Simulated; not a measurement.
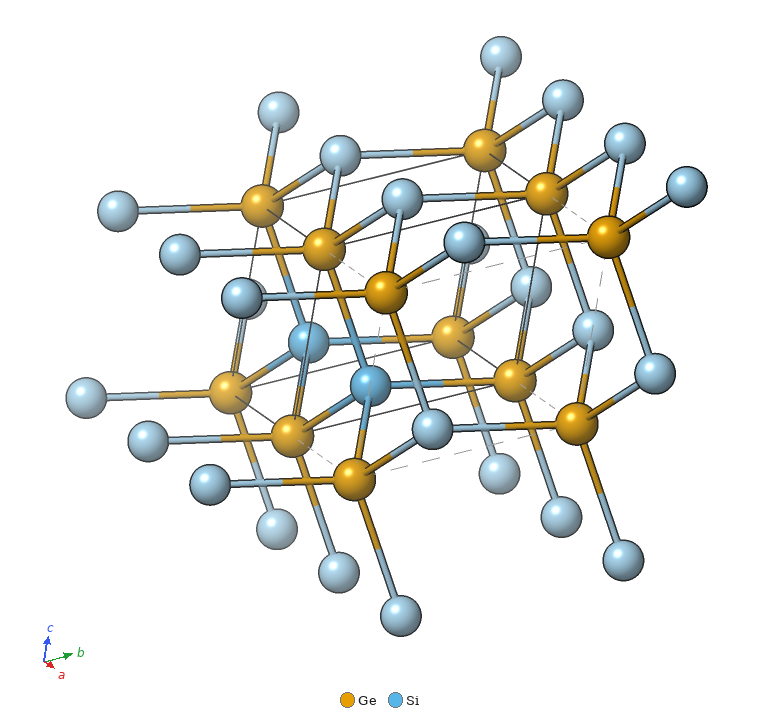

Drawn in the ball-and-stick manner and seen slightly off an axis. The structure is repeated 2×1×1 times; solid lines mark one simulation cell. Every bond is drawn to its end, so some atoms lie outside the box, in fainter colours.

Here is the input:
```yaml
crystal:
  lattice:
    - [0.033683825, 2.7723312756, 2.7723312756]
    - [2.7723312756, 0.033683825, 2.7723312756]
    - [2.8060151006, 2.8060151006, 0.0]
  atoms:
    - { symbol: Ge, position: [0.0014856119, 0.0014856119, -0.0014856119] }
    - { symbol: Si, position: [0.2485143881, 0.2485143881, 0.2514856119] }
kpoints:
  mp_grid: { grid: [8, 8, 8] }
  band_path:
    path:
      - [0.0, 0.0, 0.0]
      - [-0.5, -0.5, 0.0]
      - [-0.375, -0.375, 0.25]
      - [-0.375, 0.0, 0.375]
      - [0.0, 0.0, 0.5]
      - [-0.5, -0.25, 0.25]
      - [-0.4, -0.4, 0.0]
    npoints: 1
hamiltonian:
  xc: r2scan
scf:
  occupations: { method: fixed }
  n_extra_bands: 4
output:
  forces: true
  stress: true
  eigenvalues: true
```

The numbers come from DFT, r2SCAN, plane waves, PAW, using a cutoff energy of 500 eV, k-point mesh 8×8×8, no spin polarisation.

What is the band gap, if any?

Answer. A semiconductor at this level, with a gap of 0.63 eV, indirect; the smallest direct gap is 1.94 eV.

What is the computed pressure?

Answer. The computed pressure is 0.0 GPa, close to zero. The stress isn't hydrostatic: its largest component is 1.9 GPa in size.

The model was built from a structure type filled with these elements by a generator (whether the compound takes this form wasn't checked). The cell was then strained or its atoms displaced on purpose. A calculation with the program used it as input.

Time and hardware: the r2SCAN single point behind this (2 atoms in its input) needed 4 s of wall time on 4 threads (processor not recorded). The program was a development build.
